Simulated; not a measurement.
## ZrS2: band-structure calculation

System: ZrS2 (P-3m1, 3 atoms in the cell).
Method: DFT, r2SCAN, plane waves, PAW, no spin polarisation.

The structure was built on a prototype by a generator. The geometry comes from this level: r2scan-rvv10. Figures and captions count atoms from 1; the log counts them from 0 in places.

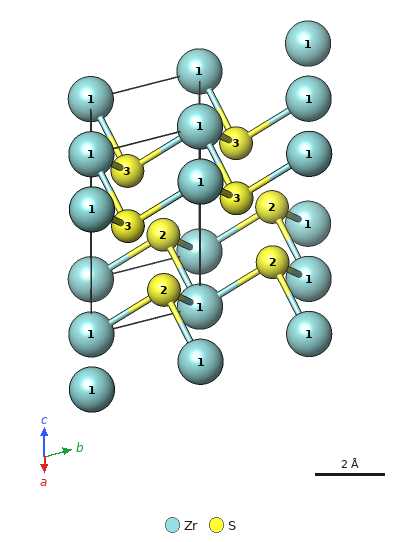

**Figure 1.** The input geometry (ball-and-stick view of the cell of the calculation, repeated 2 × 2 × 1, seen at an oblique angle; atoms are numbered from 1 in the order of the input). An atom can appear more than once, as a periodic image. Near neighbours in the periodic cell (some may lie outside the picture): Zr has 6 S at 2.57 Å; S has 3 Zr at 2.57 Å.

### Key numbers

| quantity | value |
| --- | --- |
| outcome | converged |
| space group (tolerance 0.01 Å) | P-3m1 (164) |
| electrons treated | 24 |
| free energy | −6012.0359 eV |
| Fermi energy | 6.869 eV |
| gap on the k-point mesh | 1.18 eV |
| pressure | 0.90 GPa |
| largest force (length of the vector) | 0.037 eV/Å |
| hardware | 2 threads of Arm Neoverse V1, 24 GiB of memory available, shared host |
| wall time | 6.3 s (CPU time 12 s) |
| peak memory | 0.58 GiB |

### The input
```yaml
crystal:
  lattice:
    - [3.6743990845, 0.0, 0.0]
    - [-1.8371995423, 3.1821229508, 0.0]
    - [0.0, 0.0, 5.8568562691]
  atoms:
    - { symbol: Zr, position: [0.0, 0.0, 0.0] }
    - { symbol: S, position: [0.3333333333, 0.6666666667, 0.2462324601] }
    - { symbol: S, position: [0.6666666667, 0.3333333333, 0.7537675399] }
kpoints:
  mp_grid: { grid: [12, 12, 4] }
  band_path:
    path:
      - [0.0, 0.0, 0.0]
      - [0.5, 0.0, 0.0]
      - [0.3333333333, 0.3333333333, 0.0]
      - [0.0, 0.0, 0.5]
      - [0.5, 0.0, 0.5]
      - [0.3333333333, 0.3333333333, 0.5]
      - [-0.088542, 0.041667, 0.0]
      - [0.0, 0.5, 0.5]
    npoints: 1
hamiltonian:
  xc: r2scan
scf:
  occupations: { method: fixed }
  n_extra_bands: 4
output:
  forces: true
  stress: true
  eigenvalues: true
```

Run as:
```bash
dft run input.yaml --threads 2 --pin off --max-ram 2211MiB --backend cpu --events-out ev --progress --plain --runs-dir out
```

### What the program printed
```
scf.n_extra_bands = 4 over 12 filled bands (N_el = 24.0): the run solves 16 bands
Engine: dft, aarch64-unknown-linux-gnu
Pseudopotentials: kind: paw
Pseudopotential: Zr, paw, valence charge 12, recommended cutoff 500 eV (meta_gga), Zr.paw
Pseudopotential: S, paw, valence charge 6, recommended cutoff 500 eV (meta_gga), S.paw
Functional definition: r2SCAN
  parameter k0 = 0.174
  parameter k1 = 0.065
  parameter a1 = 4.9479
  exchange = r2scan_x(k0 = k0, k1 = k1, a1 = a1)
  correlation = r2scan_c
Crystal: 3 atoms, lattice volume = 68.481 Å³
Basis set: ecut = 500 eV, 1785 PW (Γ), exchange–correlation on 108×108×180 points (64 copies of the dense FFT grid, shifted against one another)
Bands: 16, of which v1, the nominal top of the filled ones, is band 12 counted from 1 (11 counted from 0)
Symmetry: 12 space group operations
Space group: P-3m1 (ITA 164), of the structure as read, at distance tolerance 4.1e-5 Å
k-points: 69 of 576
Non-local potential: Zr, projectors of the file, l = 0: 3, l = 1: 2, l = 2: 2, l = 3: 2
Non-local potential: S, projectors of the file, l = 0: 2, l = 1: 2, l = 2: 2
PAW form: soft (Blöchl's): semilocal exchange-correlation on the pseudo side does not see the compensation charge
PAW frozen core: Zr, regenerated for the run's functional (the file was generated under x = pbe(κ = 0.804, μ = 0.2195149727645171), c = pbe(β = 0.06672455060314922))
PAW frozen core: S, regenerated for the run's functional (the file was generated under x = pbe(κ = 0.804, μ = 0.2195149727645171), c = pbe(β = 0.06672455060314922))
PAW one-centre angular grid: Zr, 590 points (default); XC on 160 Gauss nodes
PAW one-centre angular grid: S, 302 points (default); XC on 160 Gauss nodes
Initial density: superposition of atomic densities (neutral atoms: chi_scale 0, normalization atom), corrected by the library's trained network
Initial wavefunctions: pseudopotential atomic-orbital guess
Functional: x = r2scan, c = r2scan; τ floored in thin density (d = 2e-4 eV/Å³)
SCF iter   1: F=—  HF=-6012.015105 eV  |F-HF|=—  |Δ(HF+E_count)|=         —  Δρ=7.53e-3  dr2=7.63e-2  dr2_τ=3.55e-2  ethr=1.77e-3  ⟨swp⟩=5.0  Hψ=5495  notcnv=0  defer=131
preconditioner: auto → Resta (q_TF=auto, 2.291 Å⁻¹)  ε∞=5.5  [insulator: Δε(μ)=1.290 eV  Ē_g=8.456 eV  n_scr=22 (ndim 8)  ℏωp=17.9 eV  f_vac=0.016  ε∞_Penn≈5.5]
SCF iter   2: F=—  HF=-6012.036206 eV  |F-HF|=—  |Δ(HF+E_count)|=   2.11e-2  Δρ=3.60e-3  dr2=8.73e-3  dr2_τ=1.34e-3  ethr=3.18e-4  ⟨swp⟩=3.0  Hψ=2611  notcnv=0  defer=134
SCF iter   3: F=—  HF=-6012.035797 eV  |F-HF|=—  |Δ(HF+E_count)|=   4.08e-4  Δρ=1.21e-3  dr2=7.53e-4  dr2_τ=4.16e-5  ethr=3.64e-5  ⟨swp⟩=2.4  Hψ=1746  notcnv=0  defer=135
SCF iter   4: F=—  HF=-6012.035889 eV  |F-HF|=—  |Δ(HF+E_count)|=   9.19e-5  Δρ=1.58e-4  dr2=2.37e-5  dr2_τ=1.70e-6  ethr=3.14e-6  ⟨swp⟩=2.6  Hψ=1804  notcnv=0  defer=135
SCF iter   5: F=—  HF=-6012.035900 eV  |F-HF|=—  |Δ(HF+E_count)|=   1.10e-5  Δρ=3.77e-5  dr2=8.81e-7  dr2_τ=3.82e-8  ethr=9.87e-8  ⟨swp⟩=2.5  Hψ=1783  notcnv=0  defer=1
SCF iter   6: F=-6012.035901 eV  HF=-6012.035901 eV  |F-HF|=6.75e-9  |Δ(HF+E_count)|=   5.26e-7  Δρ=5.50e-6  dr2=3.10e-8  dr2_τ=1.92e-9  ethr=4.17e-10  ⟨swp⟩=7.2  Hψ=5764  notcnv=0
SCF 1 converged in 6 iterations: F = -6012.035901 eV  dr2 = 3.10e-8
  greatest PAW one-centre occupation: 0.988 electrons in one spin orbital (limit 2), on the Zr atom at site 0 (counted from 0), in its partial waves of l = 1
NSCF: frozen V_eff on 8 k-points
SCF converged after 6 iterations
Free energy (F): -6012.035901 eV
Harris-Foulkes:  -6012.035901 eV  (|F-HF|=6.75e-9)
Internal energy: -6012.035901 eV  (E = F + TS)
E sigma→0 (E₀):  -6012.035901 eV
Fermi energy:    6.869227 eV
--- Per-component energies (eV) ---
  E_band       = -183.528714
  E_kinetic    = 545.546548
  E_local      = -1295.675525  (includes V_loc(G=0)·N_el)
  E_nonlocal   = 133.556967
  E_hartree    = 451.423837
  E_xc         = -340.353026
  E_vxc        = -401.238597  (∫ρ·V_xc dr)
  E_paw        = -4188.997733  (= ΣΔE_a)
  E_vpaw       = -89.733250  (= ΣTr[D̂ρ^β])
  E_aug_tail   = 0.000011  (compensation charges beyond the density's cutoff)
  E_vtau       = 21.165297  (kinetic-family band-sum trace: ∫τ·v_τ [+ j·A + Jᵃ·Aᵃ] dr)
  E_ewald      = -1317.152704
  E_core_change = -0.384275  (= ΣΔE_core)
  E_smearing   = -0.000000  (= −TS)
  E_closure    = 0.000000  (closes the sum)
  Σ components = -6012.035901   (vs F -6012.035901, Δ=0.00e0)
--- Forces (eV/Å), atoms counted from 1 ---
  atom   1  Zr    -0.00000000    -0.00000000     0.00000000
  atom   2  S     -0.00000000    -0.00000000    -0.03681103
  atom   3  S      0.00000000     0.00000000     0.03681103
  max |Σ_I F_I| component: 9.25e-18 eV/Å
--- Stress (GPa, compression-positive) ---
        0.879784       0.000000      -0.000000
        0.000000       0.879784      -0.000000
       -0.000000      -0.000000       0.931108
  P = ⅓ Tr σ = 0.8969 GPa (8.969 kbar)
--- Band table (eV; the first three rows and the last of 69) ---
  k-point 0: bands = ["-43.8679", "-21.2202", "-21.0665", "-21.0665", "-6.4606", "-4.8993", "2.3021", "3.8526", "3.8526", "6.6635", "6.6635", "6.8572", "8.6677", "8.6677", "9.5373", "12.0321"]
  k-point 1: bands = ["-43.8679", "-21.2205", "-21.0665", "-21.0665", "-6.3429", "-5.0886", "2.7569", "3.8741", "3.8741", "5.9994", "6.5887", "6.5887", "8.6486", "8.6486", "9.7860", "12.2290"]
  k-point 2: bands = ["-43.8679", "-21.2209", "-21.0665", "-21.0665", "-6.1818", "-5.3180", "3.4842", "3.8963", "3.8963", "4.9856", "6.5156", "6.5156", "8.6291", "8.6291", "9.9169", "12.4411"]
  k-point 68: bands = ["-43.8457", "-21.2510", "-21.2510", "-21.1507", "-5.1289", "-5.1289", "3.2015", "3.2015", "3.6794", "4.7281", "4.9570", "4.9570", "9.4499", "10.0364", "10.0364", "12.7054"]
```

### File bands.tsv
```
# k_distance	band_0	band_1	band_2	band_3	band_4	band_5	band_6	band_7	band_8	band_9	band_10	band_11	band_12	band_13	band_14	band_15
# fermi_ev = 6.869227
# lock_threshold_ev = 1e-6
# [0, 0, 0] at k_distance = 0.000000
# [0.5, 0, 0] at k_distance = 0.987263
# [0.3333333333, 0.3333333333, 0] at k_distance = 1.557260
# [0, 0, 0.5] at k_distance = 2.817143
# [0.5, 0, 0.5] at k_distance = 3.804406
# [0.3333333333, 0.3333333333, 0.5] at k_distance = 4.374402
# [-0.088542, 0.041667, 0] at k_distance = 5.713435
# [0, 0.5, 0.5] at k_distance = 6.851641
# levels_relative_to = fermi_ev
# free_energy_ev = -6012.035901
# largest_residual_norms_ev = 3.951e-4 3.276e-4 3.688e-4 3.600e-4 1.033e-3 1.191e-3 1.782e-3 1.746e-3 1.831e-3 1.744e-3 1.868e-3 1.603e-3 7.253e-4 1.008e-3 1.283e-3 2.157e-3
0.000000	-50.737114	-28.089455	-27.935752	-27.935752	-13.329871	-11.768492	-4.567151	-3.016629	-3.016629	-0.205767	-0.205767	-0.012050	1.798456	1.798456	2.668084	5.162879
0.987263	-50.717387	-28.205241	-28.026442	-27.993673	-12.290948	-11.846206	-4.513492	-2.714292	-2.664870	-2.562681	-1.961886	-1.391146	1.355189	3.544586	3.853449	5.997695
1.557260	-50.714918	-28.120350	-28.120350	-28.019662	-11.994416	-11.994416	-3.587570	-3.517874	-3.517874	-2.184489	-2.184489	-1.544406	2.451690	3.463452	3.463452	5.242858
2.817143	-50.737103	-28.090102	-27.935713	-27.935713	-13.051026	-12.187277	-3.385048	-2.972964	-2.972964	-1.883591	-0.353673	-0.353673	1.759830	1.759830	3.047705	5.571856
3.804406	-50.717385	-28.205109	-28.026755	-27.993647	-12.386105	-11.722827	-4.645046	-3.394418	-2.832735	-2.385649	-1.104597	-0.843495	1.180891	3.528556	3.850432	5.472044
4.374402	-50.714911	-28.120247	-28.120247	-28.019912	-11.998085	-11.998085	-3.667706	-3.667706	-3.189842	-2.141134	-1.912201	-1.912201	2.580623	3.167203	3.167203	5.836181
5.713435	-50.735988	-28.085937	-27.951441	-27.939134	-13.266443	-11.787379	-4.482380	-3.072262	-2.979395	-0.597211	-0.390893	0.000337	1.906045	1.969208	2.722105	4.970041
6.851641	-50.717385	-28.205109	-28.026755	-27.993647	-12.386105	-11.722827	-4.645046	-3.394418	-2.832735	-2.385649	-1.104597	-0.843495	1.180891	3.528556	3.850432	5.472044
```

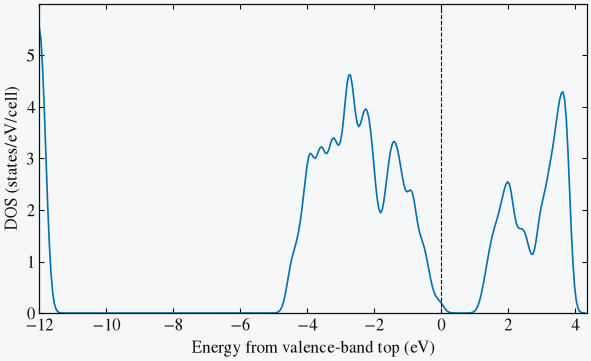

**Figure 2.** Density of states (the curve is built from the levels of the k mesh with Gaussians 0.3 eV wide, which also blur the band edges), with energies from the valence-band top. There is a gap of 1.18 eV on the k-point mesh. Small ripples come from the finite k-point mesh.
